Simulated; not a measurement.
## C: 5 runs along one coordinate

System: C (Fd-3m, 2 atoms in the cell).
Method: DFT, LDA (PW92), plane waves (420 eV) with PAW, scalar-relativistic, no spin polarisation.

The 5 runs differ only in the geometry, by an even scaling of the cell at fixed fractional positions.

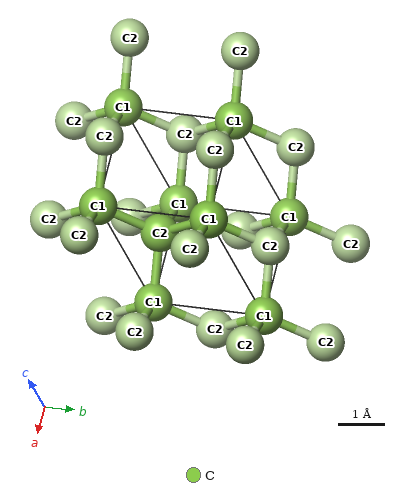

Figure 1. The structure of run 3 (ball-and-stick view of the cell of the calculation, seen at an oblique angle; neighbours outside the cell are drawn fainter; atoms are numbered from 1 in the order of the input).

## Input of run 3
```yaml
crystal:
  lattice:
    - [-1.2486555249, 1.2486533428, 1.7658159437]
    - [1.2486533428, -1.2486555249, 1.7658159437]
    - [1.2486555268, 1.2486555268, -1.7658199403]
  atoms:
    - { symbol: C, position: [1.058e-07, 0.9999998942, 1.0] }
    - { symbol: C, position: [0.7499998942, 0.2500001058, 0.5] }
hamiltonian:
  xc: lda
  pseudopotentials:
    kind: paw
    paw:
      C: "pseudopotentials/C.paw"
basis:
  ecutwfc: 420
  fft_grid_basis: typed
kpoints:
  mp_grid: { grid: [17, 17, 20], shift: [0, 0, 0] }
magnetization:
  spin_polarized: false
scf:
  occupations: { method: fermi_dirac, width: 0.1 }
  lower_state_search: "off"
output:
  stress: true
```

Lattice vectors (Å) and fractional positions of run 3:
```
  -1.248656    1.248653    1.765816
   1.248653   -1.248656    1.765816
   1.248656    1.248656   -1.765820
C   0.000000  1.000000  1.000000
C   0.750000  0.250000  0.500000
```

Run 2 differs from it as follows:
```diff
-    - [-1.2486555249, 1.2486533428, 1.7658159437]
-    - [1.2486533428, -1.2486555249, 1.7658159437]
-    - [1.2486555268, 1.2486555268, -1.7658199403]
+    - [-1.2144284114, 1.214426289, 1.717412856]
+    - [1.214426289, -1.2144284114, 1.717412856]
+    - [1.2144284131, 1.2144284131, -1.717416743]
```

## Results, with one run withheld

| run | volume per atom (Å³) | free energy per atom, from the lowest run given (meV) | pressure (GPa) |
| --- | --- | --- | --- |
| 1 | 4.846 | 140.70 | 75.25 |
| 2 | 5.066 | ? | ? |
| 3 | 5.506 | 0.00 | 0.01 |
| 4 | 5.947 | 45.53 | −31.20 |
| 5 | 6.167 | 96.73 | −42.94 |

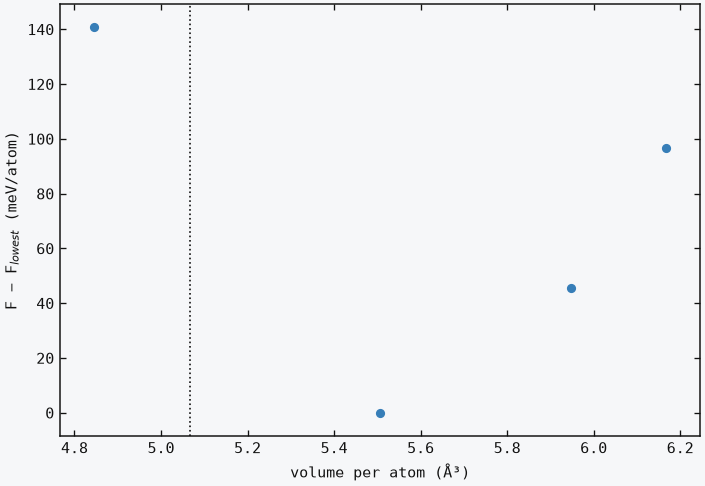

Figure 2. Free energy per atom of the runs given; the dotted line marks run 2.

Fit the runs given and predict run 2.

A quadratic polynomial in V^(−2/3) (the Birch–Murnaghan form), fitted to the 4 runs given, misses them by at most 0.31 meV per atom. With x = V^(−2/3) − 0.31798 Å⁻², it reads F = 1.2883 − 1006.2 x + 1.7526e+05 x² (meV per atom). At run 2 it gives 57.69 meV per atom, and the run itself gives 58.46. The slope of the fit gives a pressure −dF/dV of 45.52 GPa there, and the run prints 45.33 GPa. The two needn't agree exactly: the fit is approximate, and the printed stress carries an error of its own. The fit has its minimum at 5.502 Å³ per atom, where V d²F/dV² gives 467 GPa: the bulk modulus at this level, since symmetry fixes the shape and the positions.

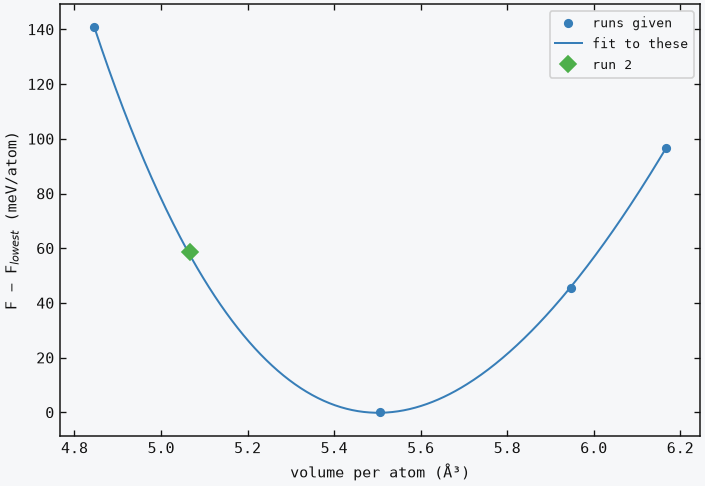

Figure 3. The fit and the withheld run.

## Output, shortened to warnings, some set-up lines, iterations and results (run 2)
```
Warning: the atoms were moved onto the symmetric positions of the space group found under crystal.symmetry.tolerance 1.0e-5 (fractional; no operation is sought that the atoms, as they stand in a round, miss by more than twice it, and no atom is moved by as much as it), and the run uses the moved positions. Before a round's move an operation carried an atom to 7.27e-7 Å from where it should land, …
Warning: 32 symmetry operations that the atoms keep within the bar at which the run's group was sought (crystal.symmetry.tolerance 1.0e-5, or twice it) were not taken beside the 16 unitary ones that the detection took (of a slab, those that keep its plane). If the more symmetric cell is meant, write the vectors of crystal.lattice to more decimals, or, with the positions in fractional coordinates, …
Warning: [file] the record states the generating functional pbe (its physics header spells it `PBE`), which answers neither for hamiltonian.xc's functional nor for the lda family's — results may be inconsistent (PPs are generated against a specific XC)
Warning: crystal.symmetry: narrowed to the stabiliser of the k-point mesh — unitary ops 16 → 4; excluded 12 operations that carry a point of the 17×17×20 mesh (shift [0, 0, 0]) off the mesh (the run samples exactly the mesh kpoints.mp_grid names, as under crystal.symmetry.detect: false, and its converged state has the mesh's symmetry, not the crystal's; ε∞, the Born charges and the force …
Basis set: ecut = 420 eV, 181 PW (Γ)
Symmetry: 4 space group operations
k-points: 1539 of 5780
Initial density: superposition of atomic densities (neutral atoms: chi_scale 0, normalization atom), corrected by the library's trained network
[...]
SCF iter   1: F=—  HF=-485.869746 eV  |F-HF|=—  |Δ(HF+E_count)|=         —  Δρ=9.25e-3  dr2=4.31e-3  ethr=1.77e-3  ⟨swp⟩=4.6  Hψ=79630  notcnv=0
SCF iter   2: F=—  HF=-485.868522 eV  |F-HF|=—  |Δ(HF+E_count)|=   1.22e-3  Δρ=4.06e-3  dr2=6.92e-4  ethr=5.39e-5  ⟨swp⟩=1.0  Hψ=24624  notcnv=0
SCF iter   3: F=—  HF=-485.868317 eV  |F-HF|=—  |Δ(HF+E_count)|=   2.05e-4  Δρ=3.82e-4  dr2=4.34e-6  ethr=8.65e-6  ⟨swp⟩=1.5  Hψ=14200  notcnv=0
SCF iter   4: F=—  HF=-485.868315 eV  |F-HF|=—  |Δ(HF+E_count)|=   1.38e-6  Δρ=2.08e-5  dr2=1.15e-8  ethr=5.42e-8  ⟨swp⟩=2.2  Hψ=16296  notcnv=0
SCF iter   5: F=-485.868315 eV  HF=-485.868315 eV  |F-HF|=9.61e-11  |Δ(HF+E_count)|=   6.56e-9  Δρ=3.87e-6  dr2=3.21e-10  ethr=1.44e-10  ⟨swp⟩=2.2  Hψ=17543  notcnv=0
SCF iter   6: F=-485.868315 eV  HF=-485.868315 eV  |F-HF|=4.55e-13  |Δ(HF+E_count)|=  9.47e-11  Δρ=2.48e-7  dr2=1.51e-12  ethr=4.02e-12  ⟨swp⟩=1.0  Hψ=30988  notcnv=0
SCF 1 converged in 6 iterations: F = -485.868315 eV  dr2 = 1.51e-12
SCF converged after 6 iterations
Free energy (F): -485.868315 eV
Harris-Foulkes:  -485.868315 eV  (|F-HF|=4.55e-13)
Internal energy: -485.868315 eV  (E = F + TS)
E sigma→0 (E₀):  -485.868315 eV
Fermi energy:    17.351561 eV
--- Per-component energies (eV) ---
  E_band       = 44.426673
  E_kinetic    = 192.615917
  E_local      = -116.298940  (includes V_loc(G=0)·N_el)
  E_nonlocal   = 57.052413
  E_hartree    = 25.069444
  E_xc         = -98.788093
  E_vxc        = -123.078586  (∫ρ·V_xc dr)
  E_paw        = -184.326500  (= ΣΔE_a)
  E_vpaw       = -16.003032  (= ΣTr[D̂ρ^β])
  E_aug_tail   = 0.000017  (compensation charges beyond the density's cutoff)
  E_ewald      = -361.318240
  E_core_change = 0.125665  (= ΣΔE_core)
  E_smearing   = -0.000000  (= −TS)
  E_closure    = 0.000000  (closes the sum)
  Σ components = -485.868315   (vs F -485.868315, Δ=0.00e0)
--- Stress (GPa, compression-positive) ---
       45.317940      -0.000460       0.000533
       -0.000460      45.317940       0.000533
        0.000533       0.000533      45.347903
  P = ⅓ Tr σ = 45.3279 GPa (453.279 kbar)
```

Warnings of the run: near-symmetries of the structure were not used; the PAW datasets were made with another functional; the structure was made exactly symmetric; the k-point mesh lowers the symmetry that the run can use.

Cost: 5 timed runs behind this (inputs of 2 atoms) needed 3.3 to 3.9 s of wall time each (median 3.7 s), on 2 threads of Arm Neoverse V2. The hosts were shared, and the program was a development build.
